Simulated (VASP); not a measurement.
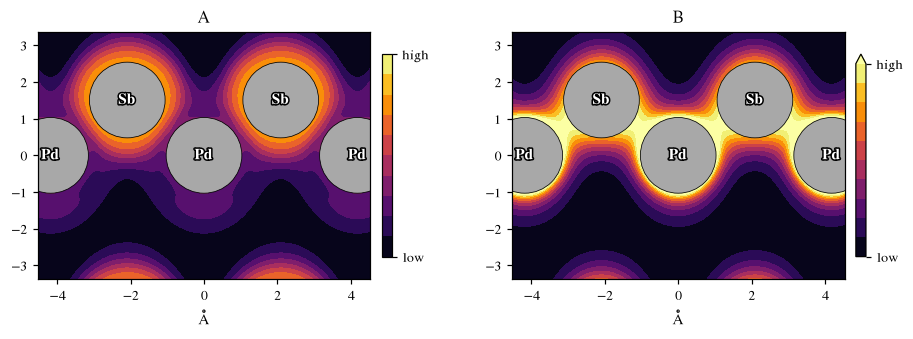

SbPd: 2 fields on the (010) plane of the conventional cell, with unlabelled colour scales. Grey discs cover the atomic cores.

Space group I-4m2; a generated structure, not necessarily the stable one; built by placing these elements on a known structure type; changed on purpose from its base cell (strain e1 = +0.02, atoms carried along).

Theory: Kohn-Sham DFT of a periodic cell, PBEsol, VASP PAW PBE potentials, recommended in VASP 6.6.1.

```xyz
4
Lattice="0.0000 2.9579 -2.9579 0.0000 -2.9579 -2.9579 -6.0342 0.0000 0.0000" Properties=species:S:1:pos:R:3 pbc="T T T"
Pd   -3.0171    0.0000   -2.9579
Pd    0.0000    0.0000    0.0000
Sb   -4.5257   -1.4790   -1.4790
Sb   -1.5086    1.4790   -1.4790
```

> Match the panels to the quantities (electron localisation function and valence pseudo-density).

Panel A: electron localisation function. Panel B: valence pseudo-density. From the grid: Sb–Pd (2.58 Å): ρ at the midpoint is about 0.44 e/Å³; the ELF is about 0.50 at the midpoint.

The PBEsol single point behind this (2 atoms in its input) needed 87 s of wall time on one MPI rank of AMD EPYC 7R43 (Zen 3). Command: `mpirun -np 1 vasp_std > vasp.out`. The host was shared with other jobs.
